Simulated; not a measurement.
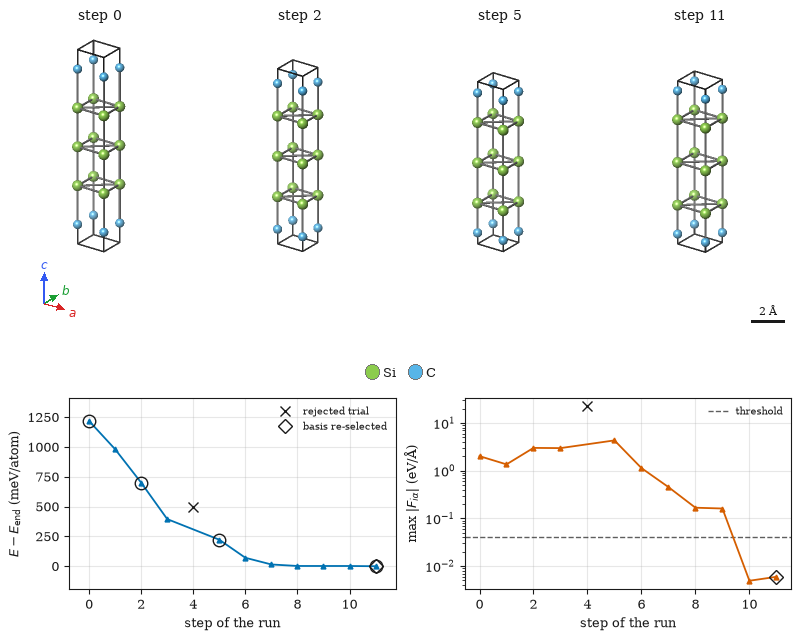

Frames of a relaxation of a crystal of Si$_{3}$C$_{2}$ (a generated structure, set up in P6/mmm) (coarse preliminary run), marked on the history of the run. A ball-and-stick model of the cell of the calculation, seen from a free direction.

Method: DFT PBE, scalar-relativistic, plane waves, PAW.

The input:
```yaml
crystal:
  lattice:
    - [2.59694151, 0.0, 0.0]
    - [-1.29847076, 2.24901732, 0.0]
    - [0.0, 0.0, 12.19339522]
  atoms:
    - { symbol: Si, position: [0.0, 0.0, 0.7] }
    - { symbol: Si, position: [0.0, 0.0, 0.3] }
    - { symbol: Si, position: [0.0, 0.0, 0.5] }
    - { symbol: C, position: [0.0, 0.0, 0.9] }
    - { symbol: C, position: [0.0, 0.0, 0.1] }
basis:
  ecutwfc: 420
kpoints:
  mp_grid: { grid: [6, 6, 2] }
hamiltonian:
  xc: pbe
scf:
  occupations: { method: gaussian, width: 0.1 }
  lower_state_search: "off"
output:
  forces: true
  stress: true
  eigenvalues: true
relax:
  adjacent_minimum: "off"
  f_tol: 0.04
  max_steps: 70
  cell: { stress_tol: 0.4 }
```

Run as
```bash
dft run input.yaml --threads 1 --pin off --max-ram 2560MiB --backend cpu --events-out ev --progress --plain --runs-dir out
```

### Describe the path.

Over 9 accepted moves (11 points after the start) the energy falls by 1218 meV per atom. The largest force component goes from 2 to 0.006 eV/Å. Pressure: −11.81 GPa at the start and 0.15 GPa at the end. The line search rejected the trial step at point 4 of the run, counted from 0. At 1 point the geometry stayed and the basis and grid were re-selected for the new cell (energy shift of 2.0 meV per atom at most each time). The largest moves relative to the cell, 0.64 Å, are those of Si1 and Si2. Si1 goes along +c. By element the largest moves are Si 0.64 Å, C 0.40 Å. The drawn cell changes as follows: a = b 2.597 → 2.758 Å (+6.2 %), c 12.193 → 10.227 Å (−16.1 %); the volume changes by −5.4 %. Near-neighbour distances that change, for instance: C4–C5 2.439 → 1.236 Å, Si1–C4 2.439 → 1.815 Å, Si1–Si3 2.439 → 2.680 Å, Si1–Si1 2.597 → 2.758 Å. New near contacts form: C4–C5 (2.44 → 1.24 Å). The space group stays P6/mmm (No. 191). The run took 19 s on 1 thread of Intel(R) Xeon(R) Processor @ 2.70GHz, with other jobs on the host, peak memory 0.35 GiB. Energy changes below include the shifts from bases selected anew. From step 0 to 2: Si atoms move most (0.33 Å), volume −17.8 %, energy −517 meV per atom. From step 2 to 5: Si atoms move most (0.19 Å), volume −3.8 %, energy −478 meV per atom. From step 5 to 11: Si atoms move most (0.14 Å), volume +19.5 %, energy −222 meV per atom.

Limits of the set-up: the k-point mesh may be coarse for a cell with partly filled bands.
